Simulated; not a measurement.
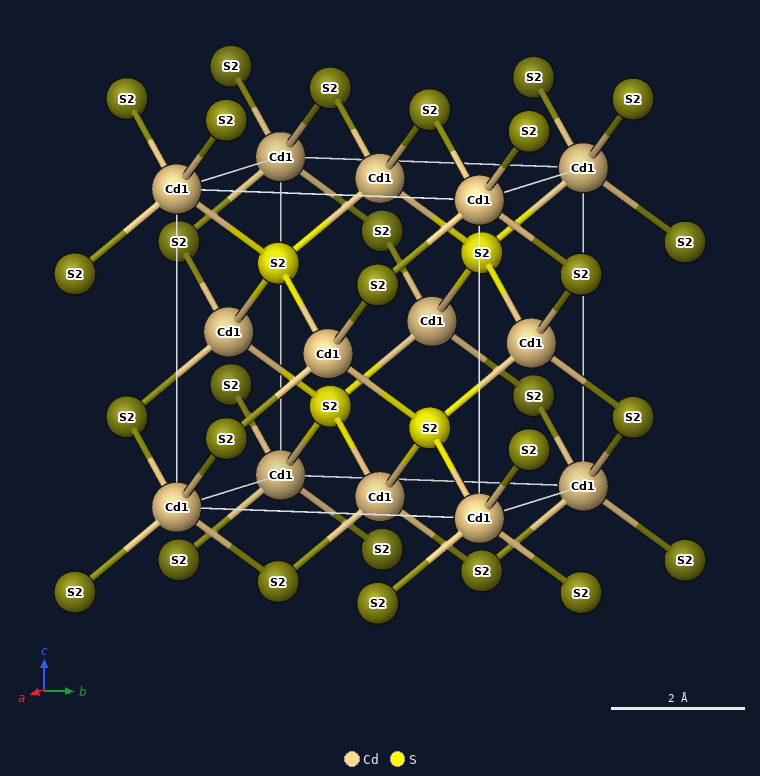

**Figure 1.** The input geometry (ball-and-stick view of the cell 4 times as large as that of the calculation, set on its symmetry axes, seen slightly off an axis; neighbours outside the cell are drawn fainter; atoms are numbered from 1 in the order of the input).

# CdS: band-structure calculation

System: CdS (F-43m, 2 atoms in the cell).
Method: DFT, PBEsol, PAW with the program's default frozen-core files, scalar-relativistic, no spin polarisation.

It belongs to a series of runs on one base structure; here: volume scaled by 0.55, PAW files. Figures and captions count atoms from 1; the log counts them from 0 in places.

**The input**
```yaml
crystal:
  lattice:
    - [0.0, 2.4112243722, 2.4112243722]
    - [2.4112243722, 0.0, 2.4112243722]
    - [2.4112243722, 2.4112243722, 0.0]
  atoms:
    - { symbol: Cd, position: [0.0, 0.0, 0.0] }
    - { symbol: S, position: [0.75, 0.75, 0.75] }
kpoints:
  mp_grid: { grid: [8, 8, 8] }
  band_path:
    path:
      - [0.0, 0.0, 0.0]
      - [-0.5, -0.5, 0.0]
      - [-0.375, -0.375, 0.25]
      - [-0.375, 0.0, 0.375]
      - [0.0, 0.0, 0.0]
      - [0.0, 0.0, 0.5]
      - [-0.5, -0.25, 0.25]
      - [-0.5, -0.5, 0.0]
    npoints: 6
scf:
  occupations: { method: fermi_dirac, width: 0.03 }
hamiltonian:
  xc: pbesol
  pseudopotentials: { kind: paw }
output:
  forces: true
  stress: true
  eigenvalues: true
  populations: true
```

Hardware: 1 thread of AMD EPYC (Zen 3), 32 GiB of memory available, shared host.

Run as:
```bash
dft run input.yaml --threads 1 --pin off --max-ram 2048MiB --backend cpu --events-out ev --progress --plain --runs-dir out
```

**Log**
```
Engine: dft, x86_64-unknown-linux-gnu
Pseudopotentials: kind: paw
Pseudopotential: Cd, paw, valence charge 20, recommended cutoff 420 eV (normal), Cd.paw
Pseudopotential: S, paw, valence charge 6, recommended cutoff 420 eV (normal), S.paw
Functional definition: PBEsol
  exchange = pbesol_x
  correlation = pbesol_c
Crystal: 2 atoms, lattice volume = 28.038 Å³
Basis set: ecut = 420 eV, 537 PW (Γ), exchange–correlation on 48×48×48 points (8 copies of the dense FFT grid, shifted against one another)
Bands: 17, of which v1, the nominal top of the filled ones, is band 13 counted from 1 (12 counted from 0)
Symmetry: 24 space group operations
Space group: F-43m (ITA 216), of the structure as read, at distance tolerance 3.0e-5 Å
k-points: 29 of 512 (time reversal used)
Non-local potential: Cd, projectors of the file, l = 0: 3, l = 1: 2, l = 2: 2, l = 3: 1
Non-local potential: S, projectors of the file, l = 0: 2, l = 1: 2, l = 2: 2
PAW form: soft (Blöchl's): semilocal exchange-correlation on the pseudo side does not see the compensation charge
PAW frozen core: Cd, regenerated for the run's functional, and the local potential with it (the file was generated under x = pbe(κ = 0.804, μ = 0.2195149727645171), c = pbe(β = 0.06672455060314922))
PAW frozen core: S, regenerated for the run's functional, and the local potential with it (the file was generated under x = pbe(κ = 0.804, μ = 0.2195149727645171), c = pbe(β = 0.06672455060314922))
PAW one-centre angular grid: Cd, 590 points (default); XC on 64 Gauss nodes
PAW one-centre angular grid: S, 110 points (default); XC on 64 Gauss nodes
Initial density: superposition of atomic densities (neutral atoms: chi_scale 0, normalization atom), corrected by the library's trained network
Initial wavefunctions: pseudopotential atomic-orbital guess
Functional: x = pbesol(κ = 0.804, μ = 0.12345679012345678), c = pbesol(β = 0.046)
SCF iter   1: F=—  HF=-9065.213299 eV  |F-HF|=—  |Δ(HF+E_count)|=         —  Δρ=7.22e-3  dr2=1.25e-2  ethr=1.77e-3  ⟨swp⟩=5.9  Hψ=2663  notcnv=0
preconditioner: auto → none  [insulator: Δε(μ)=1.548 eV  Ē_g=15.526 eV  σ=0.030 eV  W_gap=1.00  n_scr=14 (ndim 8)  ℏωp=29.8 eV  f_vac=0.001  D(μ)=0.00/eV (n_scr^D=0)  ε∞_Penn≈4.7]
SCF iter   2: F=—  HF=-9065.207095 eV  |F-HF|=—  |Δ(HF+E_count)|=   6.20e-3  Δρ=1.87e-3  dr2=5.76e-4  ethr=4.80e-5  ⟨swp⟩=2.0  Hψ=1086  notcnv=0
SCF iter   3: F=—  HF=-9065.207626 eV  |F-HF|=—  |Δ(HF+E_count)|=   5.31e-4  Δρ=7.49e-4  dr2=7.34e-5  ethr=2.22e-6  ⟨swp⟩=2.5  Hψ=843  notcnv=0
SCF iter   4: F=—  HF=-9065.207835 eV  |F-HF|=—  |Δ(HF+E_count)|=   2.09e-4  Δρ=3.49e-4  dr2=1.62e-5  ethr=2.82e-7  ⟨swp⟩=2.0  Hψ=752  notcnv=0
SCF iter   5: F=—  HF=-9065.207892 eV  |F-HF|=—  |Δ(HF+E_count)|=   5.75e-5  Δρ=7.16e-5  dr2=6.07e-7  ethr=6.23e-8  ⟨swp⟩=2.1  Hψ=600  notcnv=0
SCF iter   6: F=-9065.207895 eV  HF=-9065.207895 eV  |F-HF|=3.80e-8  |Δ(HF+E_count)|=   2.59e-6  Δρ=8.71e-6  dr2=7.62e-9  ethr=3.85e-10  ⟨swp⟩=5.0  Hψ=2146  notcnv=0
SCF 1 converged in 6 iterations: F = -9065.207895 eV  dr2 = 7.62e-9
  greatest PAW one-centre occupation: 1.000 electrons in one spin orbital (limit 2), on the Cd atom at site 0 (counted from 0), in its partial waves of l = 0
```

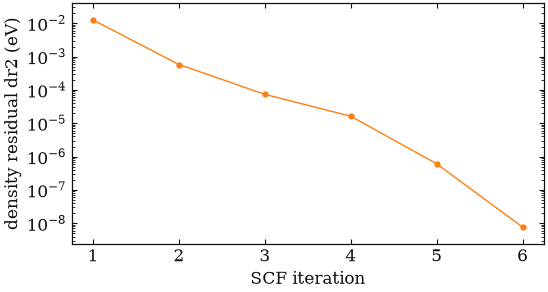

**Figure 2.** Convergence of the self-consistent field: density residual dr2 against the SCF iteration. The residual falls at every step.

```
NSCF: frozen V_eff on 43 k-points
SCF converged after 6 iterations
Free energy (F): -9065.207895 eV
Harris-Foulkes:  -9065.207895 eV  (|F-HF|=3.80e-8)
Internal energy: -9065.207895 eV  (E = F + TS)
E sigma→0 (E₀):  -9065.207895 eV
Fermi energy:    19.132561 eV
--- Per-component energies (eV) ---
  E_band       = -296.050139
  E_kinetic    = 637.344610
  E_local      = -3099.873114  (includes V_loc(G=0)·N_el)
  E_nonlocal   = 65.492227
  E_hartree    = 1481.897749
  E_xc         = -282.306658
  E_vxc        = -322.576424  (∫ρ·V_xc dr)
  E_paw        = -4596.352505  (= ΣΔE_a)
  E_vpaw       = -540.235605  (= ΣTr[D̂ρ^β])
  E_aug_tail   = 0.000012  (compensation charges beyond the density's cutoff)
  E_ewald      = -3271.814125
  E_core_change = 0.403909  (= ΣΔE_core)
  E_smearing   = -0.000000  (= −TS)
  E_closure    = -0.000000  (closes the sum)
  Σ components = -9065.207895   (vs F -9065.207895, Δ=0.00e0)
--- Forces (eV/Å), atoms counted from 1 ---
  atom   1  Cd     0.00000000    -0.00000000    -0.00000000
  atom   2  S      0.00000000     0.00000000     0.00000000
  max |Σ_I F_I| component: 4.81e-16 eV/Å
--- Stress (GPa, compression-positive) ---
      126.977030       0.000000      -0.000000
        0.000000     126.977030       0.000000
       -0.000000       0.000000     126.977030
  P = ⅓ Tr σ = 126.9770 GPa (1269.770 kbar)
--- Band table (eV; the first three rows and the last of 29) ---
  k-point 0: bands = ["-85.9357", "-47.0851", "-47.0851", "-47.0851", "0.3544", "6.0036", "6.0036", "6.0036", "7.6537", "7.6537", "18.3083", "18.3083", "18.3083", "19.9239", "23.5818", "23.5818", "23.5818"]
  k-point 1: bands = ["-85.9356", "-47.0874", "-47.0855", "-47.0855", "0.5310", "6.0418", "6.0759", "6.0759", "7.6431", "7.6431", "16.6804", "17.9647", "17.9647", "20.7591", "23.5970", "23.9725", "23.9725"]
  k-point 2: bands = ["-85.9354", "-47.0928", "-47.0864", "-47.0864", "0.9622", "6.2296", "6.2296", "6.3031", "7.6596", "7.6596", "13.9477", "17.2200", "17.2200", "21.2967", "24.2419", "24.4886", "24.4886"]
  k-point 28: bands = ["-85.9348", "-47.0968", "-47.0946", "-47.0912", "1.8968", "6.4335", "6.8669", "7.5184", "7.5237", "10.0068", "10.5360", "11.9892", "13.3541", "22.8224", "25.3107", "25.3564", "25.3720"]
--- Löwdin populations: 2 sites ---
  site symbol       q [e]
     0     Cd     18.5629
     1      S      7.1097
  spilling = 0.012596 (of n_electrons = 26.000000)
```

**File populations.tsv**
```
# site	symbol	l	j	q
# orbitals = lowdin
# n_electrons = 26.000000
# spilling = 0.012596
0	Cd	0_4S	-	1.984603
0	Cd	0_5S	-	0.683973
0	Cd	1_4P	-	5.997227
0	Cd	2_4D	-	9.897047
1	S	0_3S	-	1.752478
1	S	1_3P	-	5.357187
```

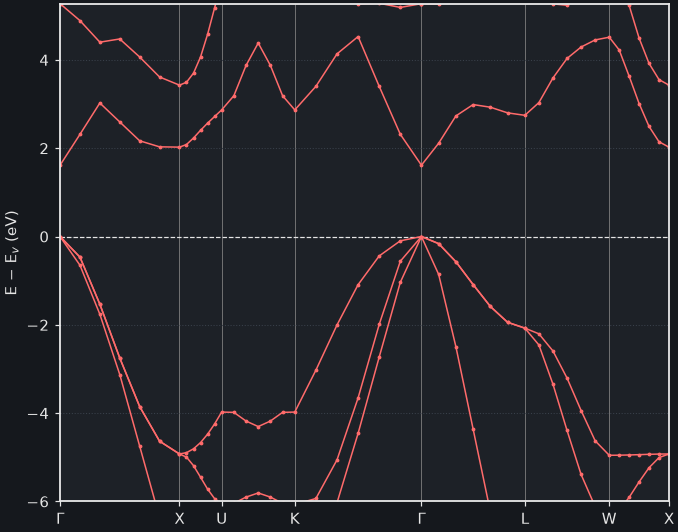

**Figure 3.** Band structure along Γ–X–U–K–Γ–L–W–X, with energies from the valence-band top. There is a gap of 1.62 eV on this path, direct, at Γ.

**Key numbers**

- outcome: converged
- space group (tolerance 0.01 Å): F-43m (216)
- electrons treated: 26
- free energy: −9065.2079 eV
- Fermi energy: 19.133 eV
- gap on the k-point mesh: 1.62 eV
- pressure: 126.98 GPa
- largest force (length of the vector): under 0.001 eV/Å
- wall time: 2.2 s
- peak memory: 0.36 GiB

**Remarks**

The cell is under a pressure of 127 GPa at this level, so it is not at its volume of zero pressure.
